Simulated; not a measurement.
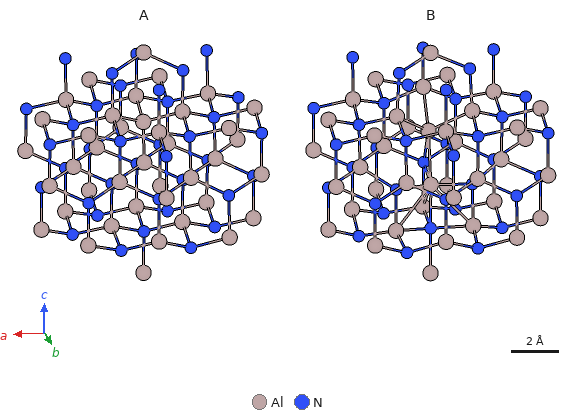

Two geometries of a defect cell of composition Al₄₉N₄₇ (cell charge +1), drawn at one scale. One is the start of a relaxation, the other its converged end. Style: ball-and-stick. Shown: the atoms within 5.8 Å of the atom that moves most (axes of the cell of the calculation (origin shifted)), from a free direction.

Method: DFT, PBEsol, PAW, plane waves. Settings: plane-wave cutoff 420 eV; k-point mesh 1 × 1 × 1; mesh shifted by (0.25, 0.25, 0.25); collinear spin; atoms relaxed in a fixed cell; force threshold 0.03 eV/Å; at most 80 steps.

Which one is relaxed?

Answer. Structure B is the relaxed one. The largest move is that of an Al atom, 0.97 Å roughly along [0 1 −3]. Largest moves by element: Al 0.97 Å, N 0.28 Å. The cell doesn't change. Among the contacts that change: Al–N 3.108 → 2.039 Å, Al–N 3.035 → 2.185 Å, Al–Al 3.118 → 2.544 Å, Al–Al 1.855 → 2.427 Å. New near contacts form, among them: Al–N (3.11 → 2.04 Å). Bond angles that change, for instance: Al–Al–N 109.0° → 60.4°, Al–Al–Al 108.9° → 145.5°, Al–N–Al 108.1° → 82.0°. Over 16 geometry steps the energy falls by 11.603 eV per cell of the calculation. Largest force component: 14 eV/Å at the start, 0.0097 eV/Å at the end. The run may lie on a higher electronic state than the lowest, so the end point isn't shown to be the ground-state structure. Cost: 26 s on 1 × NVIDIA GB200 with 8 threads of Arm Neoverse-V2, peak memory 2.1 GiB.

Limits of the set-up: the cell is charged, on a uniform background, and energies carry no finite-size correction.
